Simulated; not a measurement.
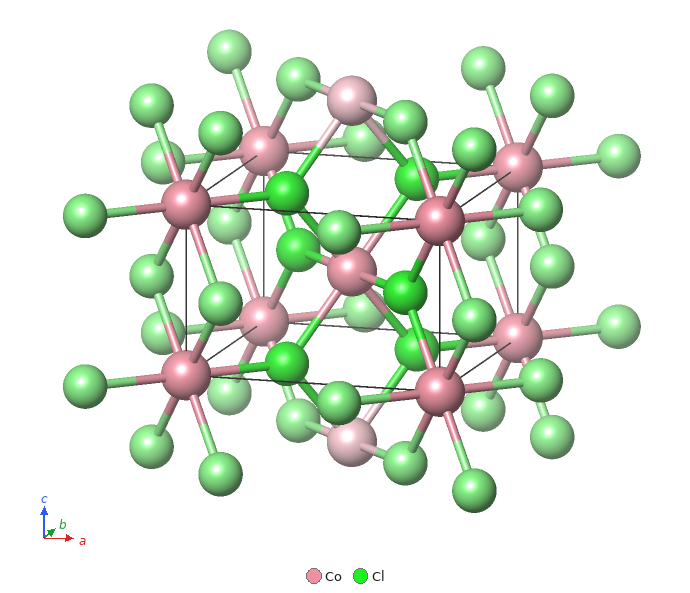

The crystal in a ball-and-stick representation, seen slightly off an axis. The simulation cell is outlined; an atom on or near a face, edge or corner is repeated at each equivalent position. Periodic images bonded to atoms of the box are shown as well, in fainter colours.

```yaml
crystal:
  lattice:
    - [5.78787, 0.00000, 0.00000]
    - [0.00000, 5.78787, 0.00000]
    - [0.00000, 0.00000, 3.80466]
  atoms:
    - { symbol: Co, position: [0.00000, 0.00000, 0.00000] }
    - { symbol: Co, position: [0.50000, 0.50000, 0.50000] }
    - { symbol: Cl, position: [0.30400, 0.30400, 0.00000] }
    - { symbol: Cl, position: [0.69600, 0.69600, 0.00000] }
    - { symbol: Cl, position: [0.80400, 0.19600, 0.50000] }
    - { symbol: Cl, position: [0.19600, 0.80400, 0.50000] }
```

All computed values are from DFT, PAW plane waves, PBE. Settings: 420 eV cutoff, a 4×4×6 sampling of the Brillouin zone, Fermi-Dirac smearing of 0.1 eV, collinear spins. The state is antiferromagnetic.

How are the electrons shared out in a Bader analysis?

Answer. Co +1.11 e; Cl -0.56 e.

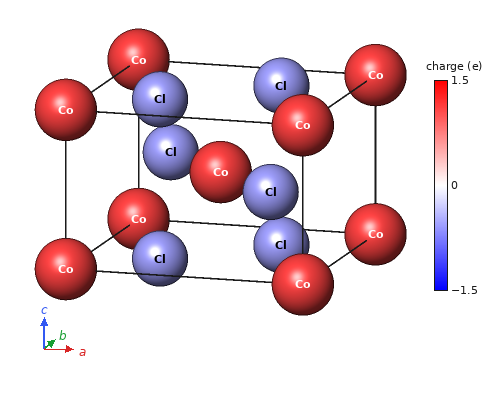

The atoms coloured by those charges.

Shown is a generated cell, made by putting these elements into a known structure type (the compound may or may not exist in this form), as it stood before any relaxation. The program was used for an electronic-structure calculation on it.

Run time: the run behind this (6 atoms in its input) took 78 s on one thread (processor not recorded). The program was a development build.
